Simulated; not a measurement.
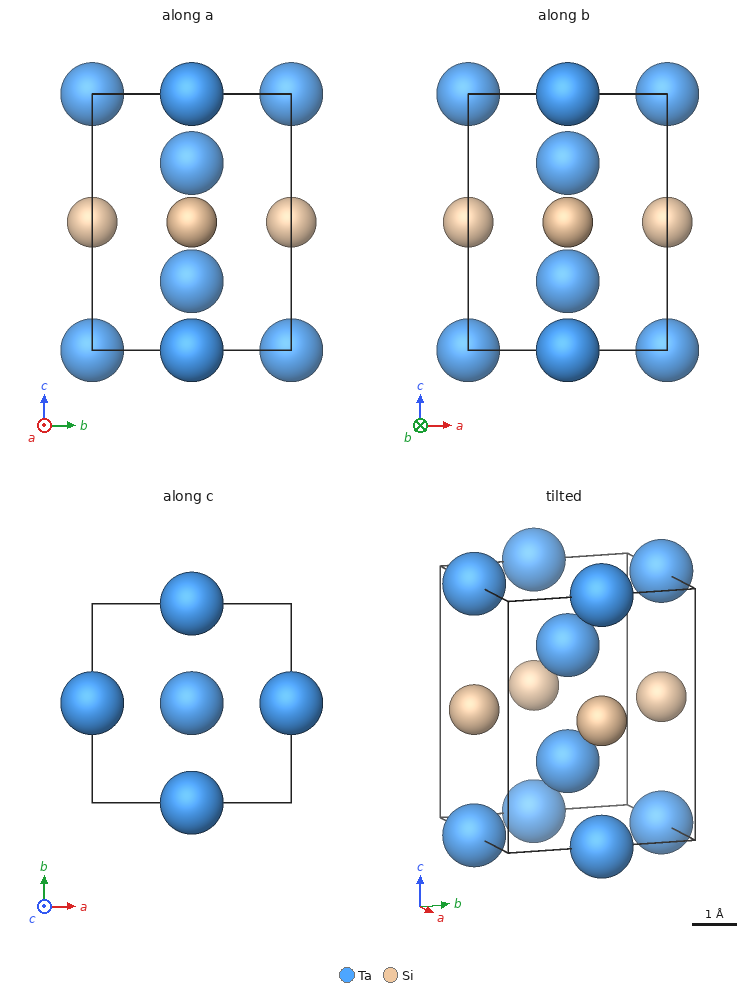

The figure gives a spheres-only picture of the atoms, viewed along the a axis, along the b axis, along the c axis and slightly off an axis. Thin lines show the conventional unit cell, with boundary atoms drawn in all their periodic places.

Lattice parameters: a = 4.558 Å, b = 4.558 Å, c = 5.866 Å, α = 90.00°, β = 90.00°, γ = 90.00°. Put a along x and b in the xy plane.

Put the structure into a POSCAR file, with free fractional coordinates to two decimals.

Answer.
```
Ta Si
1.0
     4.558    0.000    0.000
     0.000    4.558    0.000
     0.000    0.000    5.866
Ta Si
4 2
Direct
  0.50 0.50 0.27
  0.50 0.00 0.00
  0.00 0.50 0.00
  0.50 0.50 0.73
  0.50 0.00 0.50
  0.00 0.50 0.50
```

The structure comes from a random cell made by a generator, so it need not be a real form of the compound. The geometry was optimised with DFT PBE, scalar-relativistic, plane waves, PAW.

The PBE cell relaxation behind this (6 atoms in its input) took 2.2 min of wall time on one thread of Intel Xeon at 2.5 GHz (Skylake/Cascade Lake), with a peak memory of 0.52 GiB. The host was shared with other jobs. The program was a development build.
